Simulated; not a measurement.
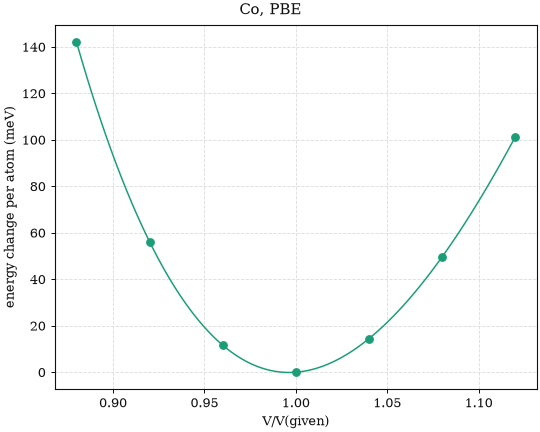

The picture above shows the energy change per atom against V/V(given) for Co, space group Fm-3m (No. 225).

Starting cell:
```xyz
1
Lattice="0.0000 1.7289 1.7289 1.7289 0.0000 1.7289 1.7289 1.7289 0.0000" Properties=species:S:1:pos:R:3 pbc="T T T"
Co    0.0000    0.0000    0.0000
```

Method: plane-wave DFT, scalar-relativistic PAW made under PBE with cores redone for the functional, no dispersion; the given relaxed cell is scaled uniformly, energy at zero smearing counts from the unscaled cell, pressure at the given Fermi-Dirac smearing is positive in compression. Level: PBE, no spin polarisation.

| setting | value |
| --- | --- |
| wave cutoff | 420 eV |
| smearing width | 0.1 eV |
| k mesh | 18×18×18 |

V(given) is 10.34 Å³/atom.

From this curve and the settings, what does the calculation give for the pressure at the same points?

The pressure falls from 43.55 GPa at V/V(given) 0.88 to −21.76 GPa at 1.12, and changes sign near 1.00.

```csv
V/V(given),pressure (GPa)
0.88,43.55
0.92,25.57
0.96,11.30
1.00,-0.02
1.04,-9.01
1.08,-16.13
1.12,-21.76
```

Keep in mind: held non-magnetic: a magnetic state may lie lower.

Cost: 7 timed runs behind this (PBE equation of state) took 1.9 to 3.1 s of wall time each (median 2.8 s), on one thread of Intel Xeon Platinum 8259CL (Skylake/Cascade Lake). Launch command: `dft run input.yaml --threads 1 --pin off --max-ram 3584MiB --backend cpu --events-out ev --progress --plain --runs-dir out`. The hosts were shared, and the program was a development build.
